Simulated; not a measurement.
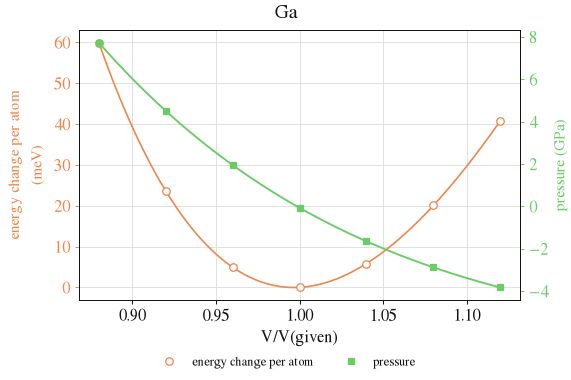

How it was computed, with an electronic-structure code: plane-wave DFT, scalar-relativistic PAW made under PBE with cores redone for the functional, no dispersion; the given relaxed cell is scaled uniformly, energy at zero smearing counts from the unscaled cell, pressure at the given Fermi-Dirac smearing is positive in compression. Level: r2SCAN, no spin polarisation.

```
       setting     value
   wave cutoff    500 eV
smearing width    0.1 eV
        k mesh  11×11×11
```

Cell as given: a = 4.085 Å, b = 4.085 Å, c = 4.085 Å, α = 60.00°, β = 60.00°, γ = 60.00°; 2 atoms.

**Figure.** Energy change per atom and pressure against V/V(given) for Ga, space group Fd-3m (No. 227).

V(given) is 24.10 Å³/atom.

A third-order Birch–Murnaghan fit gives V0 = 24.02 Å³/atom, B0 = 45.2 GPa and B′ = 5.2. The energy change per atom is 59.90 meV at V/V(given) 0.88 and 40.78 meV at 1.12; the lowest computed point is at V/V(given) 1.00 (0.00 meV). The pressure falls from 7.73 GPa at V/V(given) 0.88 to −3.83 GPa at 1.12, and changes sign near 1.00.

One of the inputs:
```
crystal:
  lattice:
    - [0.0, 2.8494850854, 2.8494850854]
    - [2.8494850854, 0.0, 2.8494850854]
    - [2.8494850854, 2.8494850854, 0.0]
  atoms:
    - { symbol: Ga, position: [0.125, 0.125, 0.125] }
    - { symbol: Ga, position: [0.875, 0.875, 0.875] }
hamiltonian:
  xc: r2scan
  pseudopotentials:
    kind: paw
    paw:
      Ga: "pseudopotentials/Ga.paw"
basis:
  ecutwfc: 500
  fft_grid_basis: typed
kpoints:
  mp_grid: { grid: [11, 11, 11], shift: [0, 0, 0] }
magnetization:
  spin_polarized: false
scf:
  occupations: { method: fermi_dirac, width: 0.1 }
  lower_state_search: "off"
output:
  stress: true
```

Launched with:
```bash
dft run input.yaml --threads 1 --pin off --max-ram 3584MiB --backend cpu --events-out ev --progress --plain --runs-dir out
```

Time and hardware: 7 timed runs behind this (r2SCAN equation of state; inputs of 2 atoms) took 8.4 to 13 s of wall time each (median 11 s), on one thread of Intel Xeon Platinum 8259CL (Skylake/Cascade Lake). The hosts were shared with other jobs. The program was a development build.
